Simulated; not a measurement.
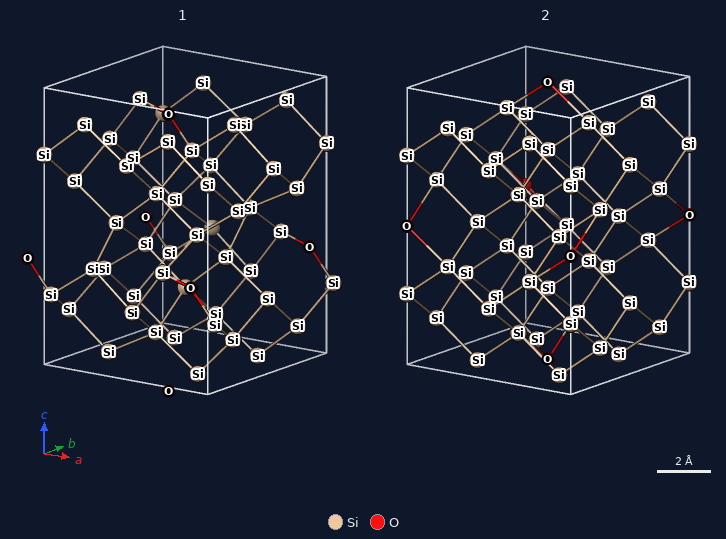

Two geometries of a defect cell of composition Si16O, drawn at one scale. One is the start of a relaxation, the other its converged end. A ball-and-stick model of the larger cell on standard axes (2 times the calculation's cell) (origin shifted), seen from a free direction.

Theory: DFT PBEsol, scalar-relativistic, plane waves, PAW. (plane-wave cutoff 420 eV; k-point mesh 2 × 2 × 2; occupations gaussian; smearing width 0.05 eV; collinear spin; atoms relaxed in a fixed cell; force threshold 0.03 eV/Å; at most 60 steps)

Which of the two is the end point?

Structure 1 is the relaxed one. It is an interstitial O in diamond Si. The run was meant to prepare an end point of a later path (interstitial hop) calculation, from a guessed geometry; whether the relaxed structure still is that end point isn't judged here. The energy falls by 3.483 eV per cell of the calculation in 17 geometry steps. The largest force component goes from 0.44 to 0.024 eV/Å. The atom that moves furthest is the O atom (1.39 Å along [−1 −1 −2]). Largest moves by element: O 1.39 Å, Si 0.39 Å. The lattice vectors keep their values. Some distances before and after: O–Si 2.389 → 3.530 Å, O–Si 2.662 → 1.662 Å, O–Si 2.375 → 3.060 Å, O–Si 2.331 → 1.662 Å. New near contacts form, among them: O–Si (2.66 → 1.66 Å). Bond angles that change, for instance: Si–Si–Si 109.5° → 91.9°, Si–Si–Si 109.5° → 121.7°, Si–Si–Si 109.5° → 118.8°. The program noted that the starting moments weren't kept. The run took 2.9 min on 2 threads of Arm Neoverse V1, on a shared host, peak memory 0.76 GiB.

Limits of the set-up: the periodic images lie only 7.7 Å apart, so the values are limited by the cell's size.
